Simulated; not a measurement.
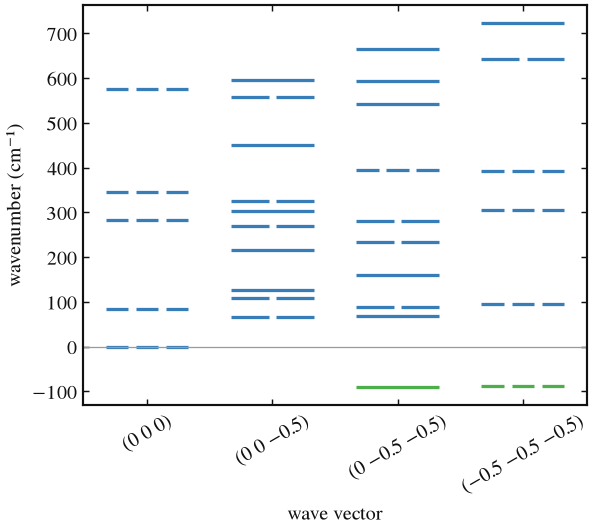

The picture above shows the phonon frequencies at several wave vectors (in fractions of the reciprocal vectors of the given cell) for SrNbO₃, space group Pm-3m (No. 221) (cell built by us, not taken from a database). Imaginary frequencies are drawn as negative.

The given structure:
```xyz
5
Lattice="4.0629 0.0000 0.0000 0.0000 4.0629 0.0000 0.0000 0.0000 4.0629" Properties=species:S:1:pos:R:3 pbc="T T T"
Sr    0.0000    0.0000    0.0000
Nb    2.0314    2.0314    2.0314
O     2.0314    0.0000    2.0314
O     0.0000    2.0314    2.0314
O     2.0314    2.0314    0.0000
```

How it was computed, with an electronic-structure code: harmonic phonon frequencies at the irreducible points of a q mesh with atoms at rest in the given cell, q in fractions of the reciprocal cell vectors, no long-range term at q = 0, imaginary frequencies are negative, the first points where there are many; plane waves with PAW datasets. Level: PBE, no spin polarisation.

- wave cutoff: 420 eV
- k mesh: 10×10×10
- occupations: Fermi–Dirac
- smearing width: 0.15 eV
- pressure: 0 GPa
- phonon method: linear response
- q mesh: 2×2×2

> Are there unstable modes?

Four modes are imaginary at (0 −0.5 −0.5) and (−0.5 −0.5 −0.5), the softest at 89.7i cm⁻¹, so the structure is dynamically unstable.

> Where does the highest mode lie?

The highest mode among the wave vectors computed lies at 722.9 cm⁻¹, at (−0.5 −0.5 −0.5).

Note: metal sensitive to the k mesh; no spin polarisation, a magnetic state may lie lower; vibrations at or below zero.

The computed values:

```tsv
at	frequency (cm⁻¹)
(0 0 0)	0.0
(0 0 0)	0.0
(0 0 0)	0.0
(0 0 0)	85.1
(0 0 0)	85.1
(0 0 0)	85.1
(0 0 0)	282.7
(0 0 0)	282.7
(0 0 0)	282.7
(0 0 0)	345.5
(0 0 0)	345.5
(0 0 0)	345.5
(0 0 0)	576.0
(0 0 0)	576.0
(0 0 0)	576.0
(0 0 -0.5)	67.1
(0 0 -0.5)	67.1
(0 0 -0.5)	109.6
(0 0 -0.5)	109.6
(0 0 -0.5)	125.9
(0 0 -0.5)	215.7
(0 0 -0.5)	269.4
(0 0 -0.5)	269.4
(0 0 -0.5)	303.8
(0 0 -0.5)	325.2
(0 0 -0.5)	325.2
(0 0 -0.5)	451.0
(0 0 -0.5)	559.1
(0 0 -0.5)	559.1
(0 0 -0.5)	595.6
(0 -0.5 -0.5)	-89.7
(0 -0.5 -0.5)	67.6
(0 -0.5 -0.5)	88.0
(0 -0.5 -0.5)	88.0
(0 -0.5 -0.5)	159.3
(0 -0.5 -0.5)	233.5
(0 -0.5 -0.5)	233.5
(0 -0.5 -0.5)	281.4
(0 -0.5 -0.5)	281.4
(0 -0.5 -0.5)	394.2
(0 -0.5 -0.5)	394.2
(0 -0.5 -0.5)	402.2
(0 -0.5 -0.5)	543.1
(0 -0.5 -0.5)	592.8
(0 -0.5 -0.5)	664.9
(-0.5 -0.5 -0.5)	-88.5
(-0.5 -0.5 -0.5)	-88.5
(-0.5 -0.5 -0.5)	-88.5
(-0.5 -0.5 -0.5)	95.0
(-0.5 -0.5 -0.5)	95.0
(-0.5 -0.5 -0.5)	95.0
(-0.5 -0.5 -0.5)	305.9
(-0.5 -0.5 -0.5)	305.9
(-0.5 -0.5 -0.5)	305.9
(-0.5 -0.5 -0.5)	392.1
(-0.5 -0.5 -0.5)	392.1
(-0.5 -0.5 -0.5)	392.1
(-0.5 -0.5 -0.5)	642.3
(-0.5 -0.5 -0.5)	642.3
(-0.5 -0.5 -0.5)	722.9
```

The PBE phonon run behind this took 13 min (wall time) on one thread of Intel Xeon at 2.7 GHz, with a peak memory of 1.2 GiB. The command was `dft run input.yaml --threads 1 --pin off --max-ram 2560MiB --backend cpu --events-out ev --progress --plain --runs-dir out`. The host was shared, so the time is rough. The program was a development build.
